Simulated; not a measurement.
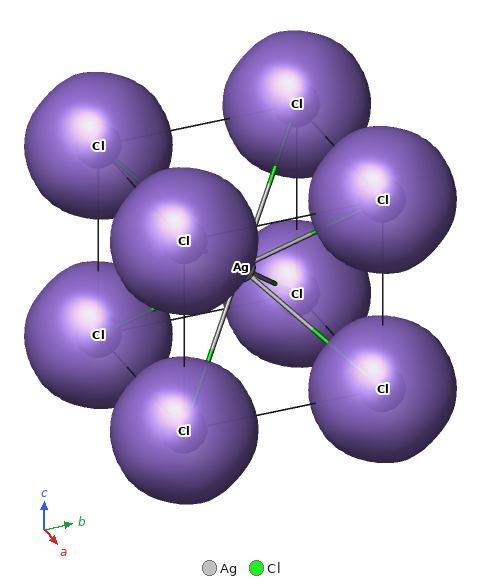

Figure 1: AgCl. Isosurface of the electron localisation function at 0.65 (purple), seen at an oblique angle. Core shells and regions of very low density are left out. Sticks mark near contacts.

Space group Pm-3m; started from the CuAu (L1_0)_123 prototype, which need not be the ambient phase.

Theory: DFT PBE, scalar-relativistic, plane waves, PAW.

In a PAW calculation such maps are meaningful between the atoms, not at the nuclei.

Describe the localisation domains.

Answer. The surface consists of one region wrapped around Cl (its valence shell), counted in one cell of 2 atoms. Regions shared between cells count once.

Values along the shortest contacts:
Ag–Cl (2.97 Å): the ELF peaks at about 0.85 in the valence shell of Cl, 0.8 Å from its nucleus, and drops to about 0.10 between the two atoms (no shared electron pair shows on this line).

Metal or insulator at this level of theory?

Answer. It is gapped, with a Kohn–Sham gap of 0.57 eV on the k-point mesh (the band edges may lie off the mesh, which would make the gap smaller).

Cost: the PBE cell relaxation behind this (2 atoms in its input) took 10 s (wall time) on one thread of Arm Neoverse V2, with a peak memory of 0.36 GiB. The command was `dft run input.yaml --threads 1 --pin off --max-ram 2560MiB --backend cpu --events-out ev --progress --plain --runs-dir out`. The host was shared, and the program was a development build.
